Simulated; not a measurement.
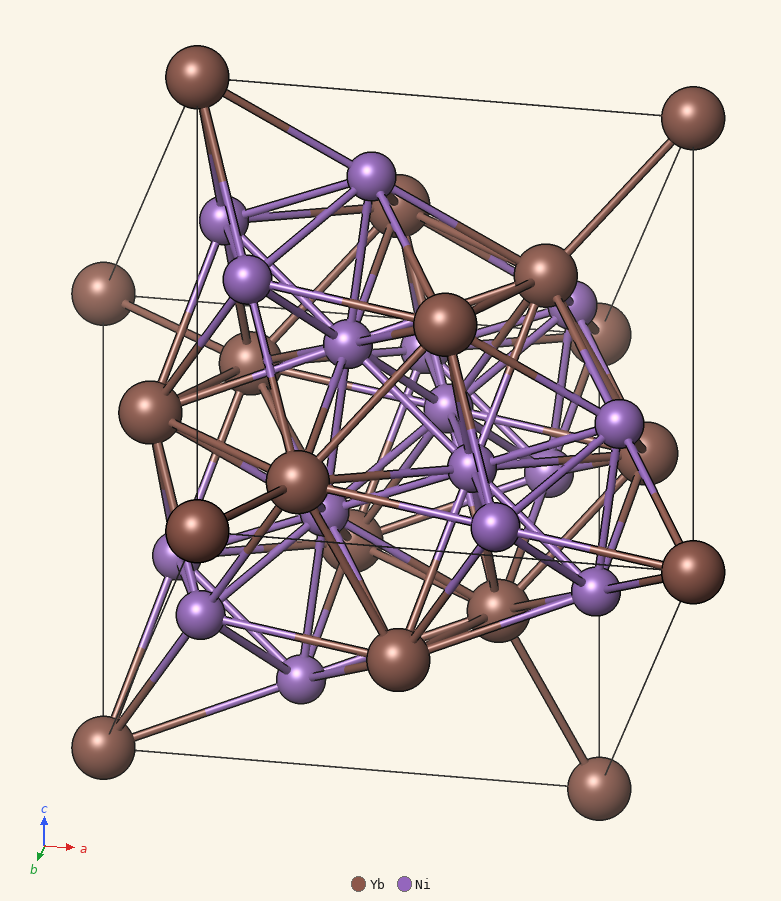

The figure gives a ball-and-stick picture of the atoms, viewed from a general direction. The parallelepiped is the conventional unit cell.

Edges and angles: a = 7.193 Å, b = 7.193 Å, c = 7.193 Å, α = 90.00°, β = 90.00°, γ = 90.00°.

The composition is YbNi$_{2}$.

Which of the Bravais lattices applies?

Face-centred cubic.

Which of the 230 space groups is it?

Fd-3m (No. 227), with Yb on 8a and Ni on 16d.

Which known structure type is this?

Cubic Laves phase (C15, MgCu₂ type).

Give the coordination environment of Ni.

Each Ni has six Yb and six Ni (about 3.0 Å to Yb, 2.5 Å to Ni).

Is the bonded network molecular, chain-like, layered or three-dimensional?

The bonds build a three-dimensional framework.

The structure comes from a structure type known for this compound. Earlier steps of the study, as a rule a relaxation of our own, may have changed the cell and positions, so they can lie some per cent off the listed ones. An electronic-structure calculation with the program was run on it.

Cost: the PBE+U single point with spin-orbit coupling behind this (6 atoms in its input) took 74 s of wall time on 4 threads of Arm Neoverse V2, with a peak memory of 2 GiB. The host was shared, and the program was a development build.
